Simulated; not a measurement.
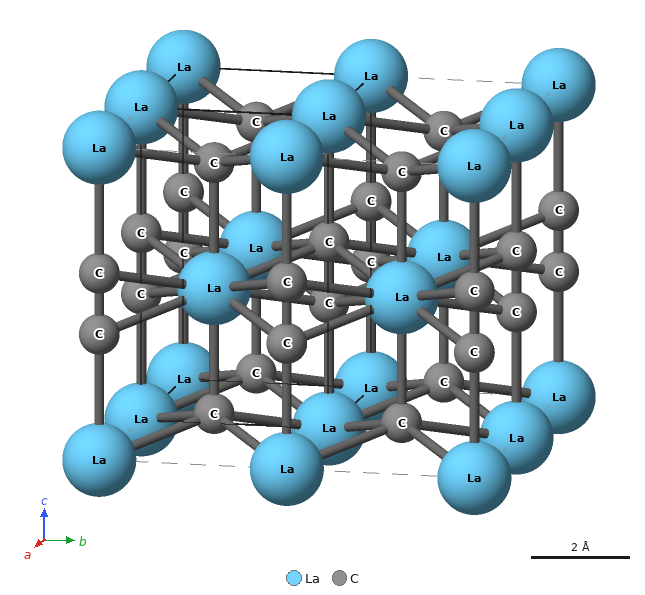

An orthographic ball-and-stick view of the structure, slightly off an axis. The structure is repeated 2×2×1 times; solid lines mark one conventional unit cell.

LaC$_{2}$, space group I4/mmm (No. 139), a = 3.94 Å, b = 3.94 Å, c = 6.55 Å, α = 90.00°, β = 90.00°, γ = 90.00°.

Computational set-up: unnamed code, DFT HSE06, scalar-relativistic, plane waves, PAW, a basis cut at 420 eV, k-points about 0.28 Å⁻¹ apart, Gaussian smearing of 0.05 eV, no spin polarisation.

Is the electronic structure metallic or gapped?

Answer. No gap: in this calculation bands cross the Fermi level.

Under what pressure is the structure?

Answer. The computed pressure is 0.3 GPa (compressed: it would expand).

Starting structure: a structure type known for this compound. Earlier steps of the study may have refined or changed the cell and positions. It went into a calculation with the program.

The HSE06 single point behind this (3 atoms in its input) took 5.4 min of wall time on 4 threads of Arm Neoverse V2, with a peak memory of 3.3 GiB. The host was shared, so the time is rough. The program was a development build.
